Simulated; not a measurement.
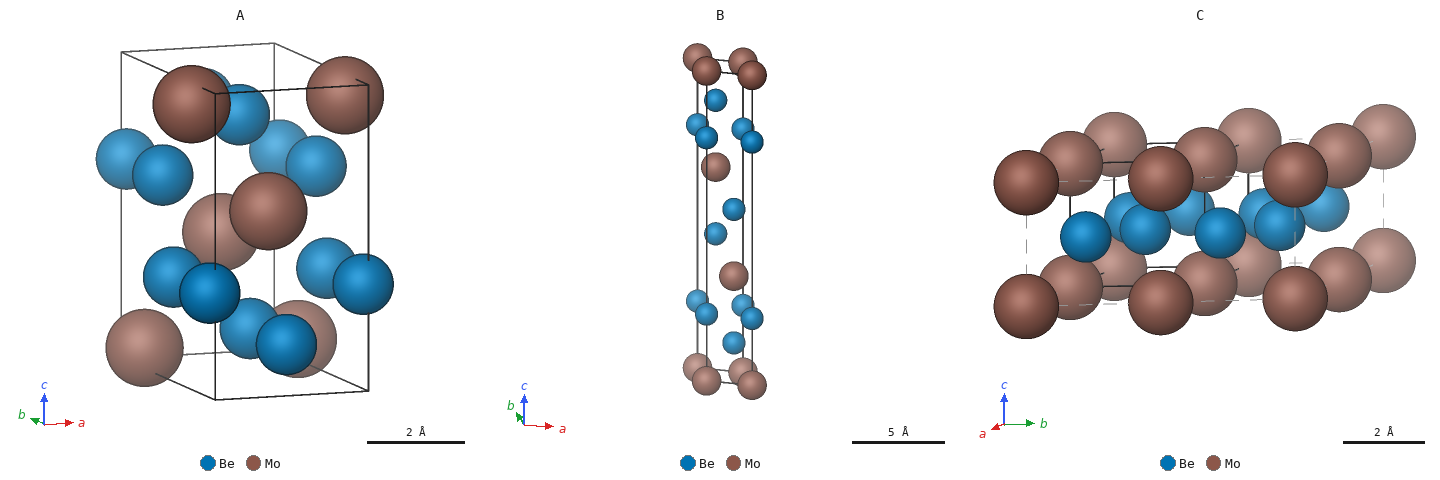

Three structures of Be$_{2}$Mo, each relaxed to rest (conventional cells in solid outline, small ones repeated, each panel with its own scale). Method: DFT PBE, scalar-relativistic, plane waves, PAW, without spin polarisation.

> Name the structure in each panel.

A: 12 atoms a cell on a body-centred orthorhombic lattice, Imma; B: 9 atoms a cell on a rhombohedral (trigonal R) lattice, R-3m; C: AlB₂ type, P6/mmm.

> Which of these is lowest in energy, and how far above it do the others lie?

A, then C (+49 meV/atom) and B (+554 meV/atom), energies at zero smearing.

> Collect the results in a table.

| panel | structure | E − E(lowest) (meV/atom) | volume (Å³/atom) | gap (eV) |
| --- | --- | --- | --- | --- |
| A | Imma | 0 | 10.4 | metal |
| C | P6/mmm | 49 | 10.4 | metal |
| B | R-3m | 554 | 11.9 | metal |

Some of these may be structure types tried for this composition rather than known phases, and the most stable form need not be among them. Gaps are taken on the k-mesh, the band path or extra points of each run.

Cost: 3 timed runs behind this (PBE cell relaxation; inputs of 3 to 6 atoms) needed 34 s to 2 min of wall time each, on one thread of Arm Neoverse V1 or Intel Xeon Platinum 8581C (Emerald Rapids). The hosts were shared with other jobs. The program was a development build.
